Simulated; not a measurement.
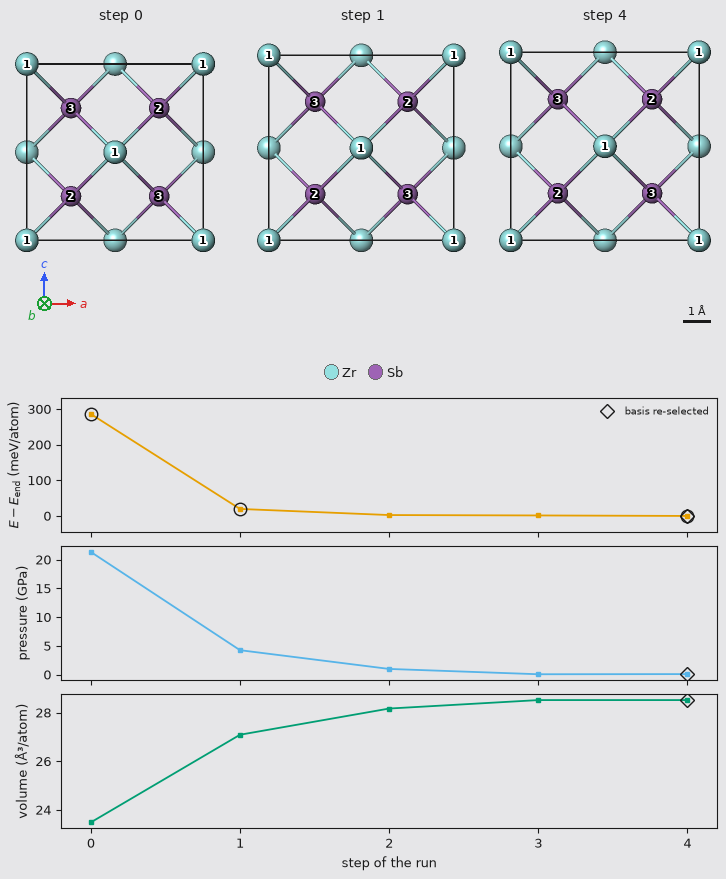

Frames of a relaxation of crystalline ZrSb₂ (built on the fluorite_225 type) (coarse preliminary run), marked on the history of the run. A ball-and-stick model of the conventional cell (4 times the calculation's cell), seen along the b axis. Lengths and directions refer to the drawn axes.

Case: fluorite type (Fm-3m, No. 225).

All numbers below come from an electronic-structure code, DFT r2SCAN, scalar-relativistic, plane waves, PAW. Settings: plane-wave cutoff 500 eV; k-point mesh 4 × 4 × 4; occupations gaussian; smearing width 0.1 eV; no spin polarisation; cell and atoms relaxed; force threshold 0.04 eV/Å; at most 70 steps.

What happens along the run?

Answer. The atoms keep their places relative to the cell (all moves are under 0.005 Å). The drawn cell changes as follows: a = b = c 6.556 → 6.995 Å (+6.7 %); the volume changes by +21.4 %. Some distances before and after: Zr1–Sb2 2.839 → 3.029 Å. The space group stays Fm-3m (No. 225). After 3 accepted moves (4 points after the start) the energy has fallen by 286 meV per atom. All forces vanish by symmetry, so only the cell relaxes. Pressure: 21.34 GPa at the start and 0.10 GPa at the end. At 1 point the geometry stayed and the basis and grid were re-selected for the new cell (energy shift of 1.4 meV per atom at most each time). From step 0 to 1: volume +15.3 %, energy −266 meV per atom. From step 1 to 4: volume +5.3 %, energy −19.7 meV per atom.

Time and hardware: the r2SCAN cell relaxation behind this (3 atoms in its input) took 15 s (wall time) on one thread of AMD EPYC 7B13 (Zen 3), with a peak memory of 0.69 GiB. Launch command: `dft run input.yaml --threads 1 --pin off --max-ram 2560MiB --backend cpu --events-out ev --progress --plain --runs-dir out`. The host was shared with other jobs. The program was a development build.
